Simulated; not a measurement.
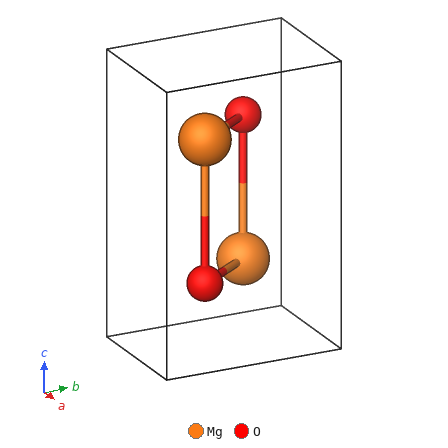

System: MgO, space group P6_3/mmc (No. 194) (cell built by us, not taken from a database). The picture shows the conventional cell.

Structure:
```
CELL_PARAMETERS angstrom
3.49397 0.00000 0.00000
-1.74699 3.02587 0.00000
0.00000 0.00000 4.19426
ATOMIC_POSITIONS crystal
Mg 0.33333 0.66667 0.25000
Mg 0.66667 0.33333 0.75000
O 0.66667 0.33333 0.25000
O 0.33333 0.66667 0.75000
```

Method: perturbation theory at the zone centre of a relaxed insulator, optical modes (intensities summed over a level), dielectric tensors and Born charges, a negative frequency is imaginary, spin-unpolarised plane waves. Level: PBEsol.

- periodic directions: 3
- potentials: PAW
- wave cutoff: 420 eV
- k mesh: 9×9×6

Predict the infrared spectrum of the zone-centre phonons.

The strongest infrared line is at 491.1 cm⁻¹, followed by 372.8 (64 % of it).

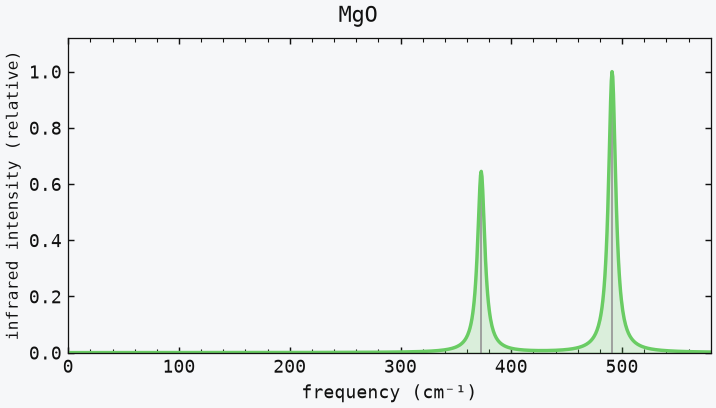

Lines are broadened by Lorentzians of 8 cm⁻¹ full width; the spectrum is scaled to its strongest line. These are zero-field (TO) frequencies; inactive modes don't show.

The PBEsol phonon run behind this took 2.6 min of wall time on 2 threads (processor not recorded). The command was `dft run input.yaml --threads 2 --pin off --max-ram 2211MiB --backend cpu --events-out ev --progress --plain --runs-dir out`. The program was a development build.
